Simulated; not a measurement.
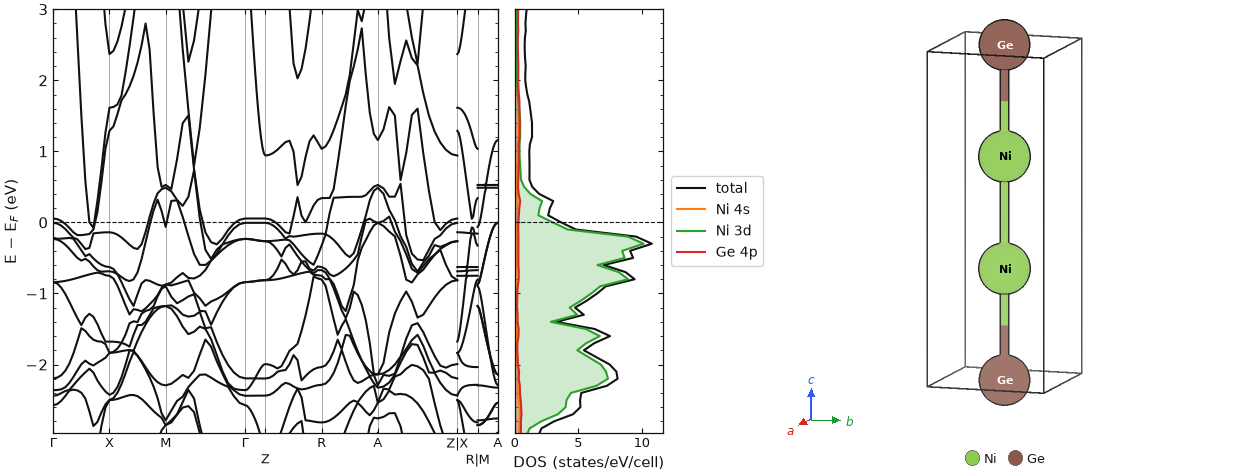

Band structure and density of states, beside the structure. Energies are counted from the Fermi level. The partial curves are projected on Löwdin-orthogonalised atomic shells.

System: Ni₂Ge, space group P4/mmm, 3 atoms in the cell.

```cif
data_structure
_symmetry_space_group_name_H-M 'P4/mmm'
_symmetry_Int_Tables_number 123
_cell_length_a 2.5123
_cell_length_b 2.5123
_cell_length_c 6.9705
_cell_angle_alpha 90.000
_cell_angle_beta 90.000
_cell_angle_gamma 90.000
_cell_volume 44.00
loop_
_atom_site_label
_atom_site_type_symbol
_atom_site_symmetry_multiplicity
_atom_site_Wyckoff_symbol
_atom_site_fract_x
_atom_site_fract_y
_atom_site_fract_z
_atom_site_occupancy
Ni1 Ni 2 h 0.50000 0.50000 0.33260 1
Ge1 Ge 1 c 0.50000 0.50000 0.00000 1
```

Level of theory: DFT PBE, scalar-relativistic, plane waves, PAW, no spin polarisation, 18×18×8 k mesh, 420 eV cutoff, Gaussian smearing of 0.1 eV.

Q: Is there a gap at the Fermi level?

A: A metal: bands cross the Fermi level along this path.

Q: What is the density of states at the Fermi level?

A: The density of states at the Fermi level isn't well fixed here: it changes fast, and within 0.3 eV it runs from 2.6 to 11 per eV and cell.

The run has no spin polarisation, so a magnetic state may lie lower. The structure is an invented one, so it need not be a known or stable phase.

Run time: the PBE single point behind this (3 atoms in its input) took 34 s (wall time) on one thread of Intel Xeon 6975P-C (Granite Rapids), with a peak memory of 0.73 GiB. The command was `dft run input.yaml --threads 1 --pin off --max-ram 2560MiB --backend cpu --events-out ev --progress --plain --runs-dir out`. The host was shared, and the program was a development build.
